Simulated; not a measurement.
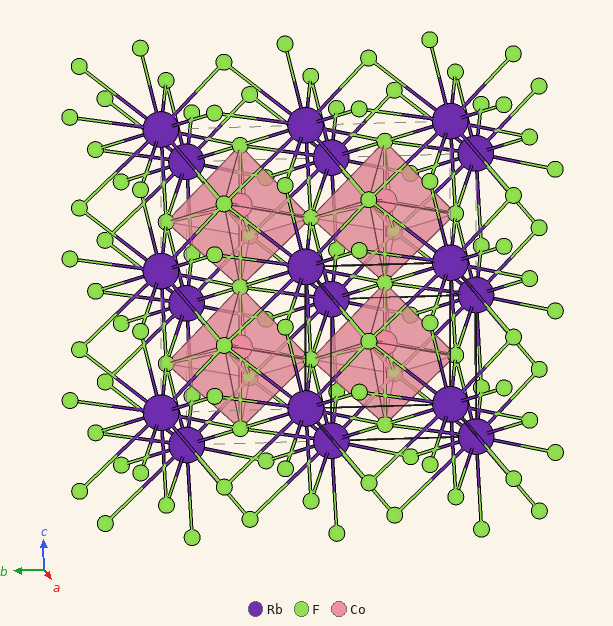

The crystal in a polyhedral representation, seen from a general direction. The drawing covers 1×2×2 cells, and the solid lines enclose one unit cell. A few atoms beyond the faces are included.

RbCoF3, a = 4.05 Å, b = 4.12 Å, c = 4.07 Å, α = 89.40°, β = 90.29°, γ = 90.45°.

Method used: DFT, PAW plane waves, PBE+U. It ran with wavefunction cutoff 420 eV, Brillouin-zone sampling on a 5×5×5 mesh, tetrahedron occupations, U_eff = 1.36 eV on Co d, collinear spins. The state is ferromagnetic, in a cell of 5 atoms.

### Metal or not?

A semiconductor at this level, with a gap of 1.48 eV on the k-mesh (the true edges may lie between mesh points, so the gap can be somewhat smaller).

Shown is a generated cell, made by substituting some atoms of a known structure, with the atoms shaken, as it stood before any relaxation. It was run through an electronic-structure code as a DFT input.

Run time: the run behind this (5 atoms in its input) needed 18 s of wall time on one thread (processor not recorded). The program was a development build.
